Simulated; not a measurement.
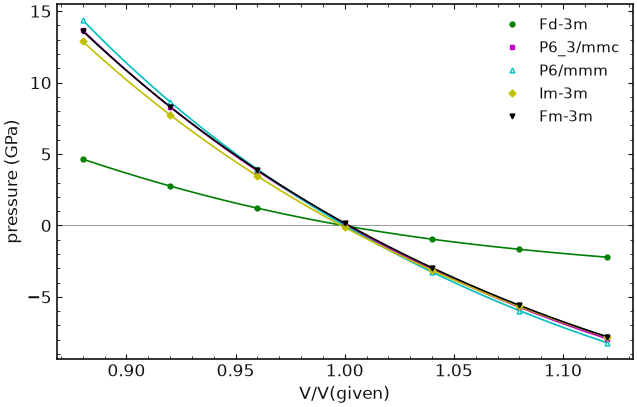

Plotted: pressure against V/V(given), with one curve for each structure, for Zr.

Method: plane-wave DFT, scalar-relativistic PAW made under PBE with cores redone for the functional, no dispersion; the given relaxed cell is scaled uniformly, energy at zero smearing counts from the unscaled cell, pressure at the given Fermi-Dirac smearing is positive in compression. Level: BLYP, no spin polarisation.

```json
{"setting": "wave cutoff", "value": "420 eV"}
{"setting": "smearing width", "value": "0.1 eV"}
```

Settings that differ: Fd-3m: k mesh 14×14×14; P6_3/mmc: k mesh 13×13×4; P6/mmm: k mesh 10×10×13; Im-3m: k mesh 14×14×14; Fm-3m: k mesh 13×13×13; V(given) differs: Fd-3m 33.75 Å³/atom, P6_3/mmc 24.20 Å³/atom, P6/mmm 23.93 Å³/atom, Im-3m 23.74 Å³/atom, Fm-3m 24.02 Å³/atom.

Tabulate the plotted points.

Fd-3m:
| V/V(given) | pressure (GPa) |
| --- | --- |
| 0.88 | 4.64 |
| 0.92 | 2.76 |
| 0.96 | 1.21 |
| 1.00 | −0.02 |
| 1.04 | −0.96 |
| 1.08 | −1.67 |
| 1.12 | −2.22 |

P6_3/mmc:
| V/V(given) | pressure (GPa) |
| --- | --- |
| 0.88 | 13.66 |
| 0.92 | 8.30 |
| 0.96 | 3.82 |
| 1.00 | 0.07 |
| 1.04 | −3.08 |
| 1.08 | −5.72 |
| 1.12 | −7.92 |

P6/mmm:
| V/V(given) | pressure (GPa) |
| --- | --- |
| 0.88 | 14.37 |
| 0.92 | 8.65 |
| 0.96 | 3.92 |
| 1.00 | −0.01 |
| 1.04 | −3.26 |
| 1.08 | −5.96 |
| 1.12 | −8.20 |

Im-3m:
| V/V(given) | pressure (GPa) |
| --- | --- |
| 0.88 | 12.88 |
| 0.92 | 7.74 |
| 0.96 | 3.46 |
| 1.00 | −0.13 |
| 1.04 | −3.14 |
| 1.08 | −5.67 |
| 1.12 | −7.79 |

Fm-3m:
| V/V(given) | pressure (GPa) |
| --- | --- |
| 0.88 | 13.60 |
| 0.92 | 8.31 |
| 0.96 | 3.88 |
| 1.00 | 0.16 |
| 1.04 | −2.96 |
| 1.08 | −5.59 |
| 1.12 | −7.78 |

Cost: 35 timed runs behind this (BLYP equation of state) took 0.91 to 7 s of wall time each (median 3.5 s), on 2 threads of Arm Neoverse V1 (where recorded). Launch command of the longest: `dft run input.yaml --threads 2 --pin off --max-ram 5120MiB --backend cpu --events-out ev --progress --plain --runs-dir out`. Some hosts were shared with other jobs. The program was a development build.
